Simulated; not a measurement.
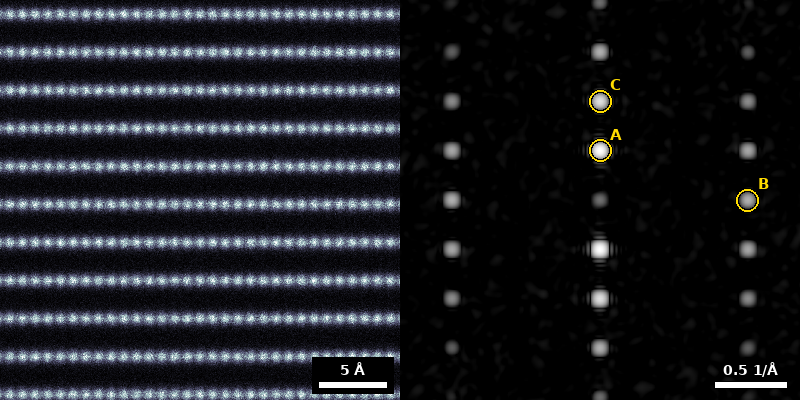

Z-contrast image of a crystal. The image is simulated as a sum over atoms of Z^1.7, blurred by a 0.68 Å probe (no channelling). The probe carries 25 % of its weight in a tail 2.5 times as wide. Shot noise was added.

The right panel is the modulus of the image's Fourier transform on a logarithmic scale.

**Which lattice spacings do the marked spots stand for, and what angle do A and B enclose?**

A: 2.9 Å, B: 1.0 Å, C: 1.4 Å; A and B enclose about 90°.

The crystal is Yb (Fd-3m, No. 227) along [221]; the spots are (-2 2 0), (2 2 -8) and (-4 4 0). Model: the geometry given to an electronic-structure calculation, possibly off equilibrium; the starting structure was generated, so it need not be a known form of this composition.

Cost: the calculation behind this (2 atoms in its input) took 8.4 s on 2 threads of Arm Neoverse V1. The host was shared, so the time is rough. The program was a development build.
